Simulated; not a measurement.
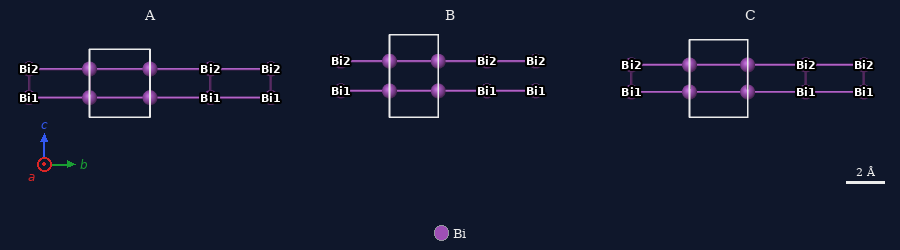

3 geometries from one relaxation of a crystal of Bi (a generated structure, set up in Pmma) (coarse preliminary run), in shuffled order. A ball-and-stick model of the cell of the calculation, repeated 1 × 2 × 1 with one cell outlined, seen along the a axis.

The calculation used an electronic-structure code, DFT PBE, scalar-relativistic, plane waves, PAW. Settings: plane-wave cutoff 420 eV; k-point mesh 4 × 6 × 4; occupations gaussian; smearing width 0.1 eV; no spin polarisation; cell and atoms relaxed; force threshold 0.04 eV/Å; at most 70 steps.

Q: Order the frames from highest to lowest energy.

A: B, C, A. They are steps 0, 4, 12, at +1684 meV per atom, +198 meV per atom relative to the last. The largest moves relative to the cell, 0.11 Å, are those of Bi1 and Bi2. Bi1 goes along −c. Cell: a 6.782 → 5.893 Å (−13.1 %), b 2.575 → 3.195 Å (+24.1 %), c 4.364 → 3.599 Å (−17.5 %). Volume −11.1 %. Among the contacts that change: Bi1–Bi2 4.392 → 3.611 Å, Bi1–Bi1 4.364 → 3.599 Å, Bi1–Bi1 (another image) 2.575 → 3.195 Å, Bi1–Bi2 (another image) 3.737 → 3.312 Å. The space group stays Pmma (No. 51). Over 10 accepted moves (12 points after the start) the energy falls by 1684 meV per atom. Largest force component: 0.045 eV/Å at the start, 0.017 eV/Å at the end. Pressure: 15.05 GPa at the start and 0.05 GPa at the end. At 2 points the geometry stayed and the basis and grid were re-selected for the new cell (energy shift of 16.4 meV per atom at most each time).

Limits of the set-up: the k-point mesh may be coarse for a cell with partly filled bands.

The PBE cell relaxation behind this (2 atoms in its input) took 20 s (wall time) on one thread of Intel Xeon 6975P-C (Granite Rapids), with a peak memory of 0.38 GiB. The command was `dft run input.yaml --threads 1 --pin off --max-ram 2560MiB --backend cpu --events-out ev --progress --plain --runs-dir out`. The host was shared with other jobs. The program was a development build.
